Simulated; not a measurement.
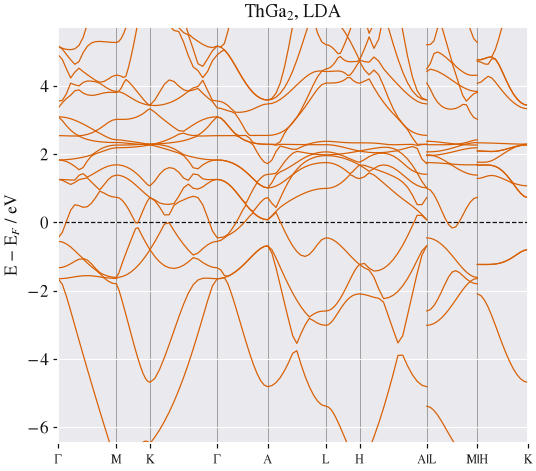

Band structure. Energies are counted from the Fermi level.

The input:

```
crystal:
  lattice:
    - [4.1821420329, 0.0, 0.0]
    - [-2.0910710164, 3.6218412427, 0.0]
    - [0.0, 0.0, 4.1682261225]
  atoms:
    - { symbol: Th, position: [0.0, 0.0, 0.0] }
    - { symbol: Ga, position: [0.3333333333, 0.6666666667, 0.5] }
    - { symbol: Ga, position: [0.6666666667, 0.3333333333, 0.5] }
basis:
  ecutwfc: 420
  ecutrho_ratio: 4
kpoints:
  mp_grid: { grid: [8, 8, 8] }
  band_path:
    path:
      - [[0.0, 0.0, 0.0], [0.5, 0.0, 0.0], [0.33333333, 0.33333333, 0.0], [0.0, 0.0, 0.0], [0.0, 0.0, 0.5], [0.5, 0.0, 0.5], [0.33333333, 0.33333333, 0.5], [0.0, 0.0, 0.5]]
      - [[0.5, 0.0, 0.5], [0.5, 0.0, 0.0]]
      - [[0.33333333, 0.33333333, 0.5], [0.33333333, 0.33333333, 0.0]]
    npoints: 14
hamiltonian:
  xc: lda
scf:
  occupations: { method: gaussian, width: 0.05 }
  n_extra_bands: 17
output:
  forces: true
  stress: true
  eigenvalues: true
  populations: true
  hubbard: { sites: [{ species: Th, l: f }] }
  dos: { projected: true, de: 0.02, nscf_kmesh: { grid: [12, 12, 12] } }
  bader: false
  write_density: true
  write_potential: true
  elf: true
  volumetric_format: npy
```

Launched with:
```bash
dft run input.yaml --threads 4 --pin off --max-ram 4096MiB --backend cpu --events-out ev --progress --plain --runs-dir out
```

**Is there a gap at the Fermi level?**

A metal: 2 bands cross the Fermi level along this path.

**By band count a gap could open at this filling. What closes it?**

The last band that the electron count would fill rises to 0.29 eV above the Fermi level between A and L, leaving holes there, and the next band dips to 0.46 eV below it at Γ, holding electrons: an overlap of 0.74 eV.

Spin-orbit coupling is left out, which matters for Th.

The LDA single point behind this (3 atoms in its input) took 12 s on 4 threads of Arm Neoverse N1, with a peak memory of 0.51 GiB. The host was shared, and the program was a development build.
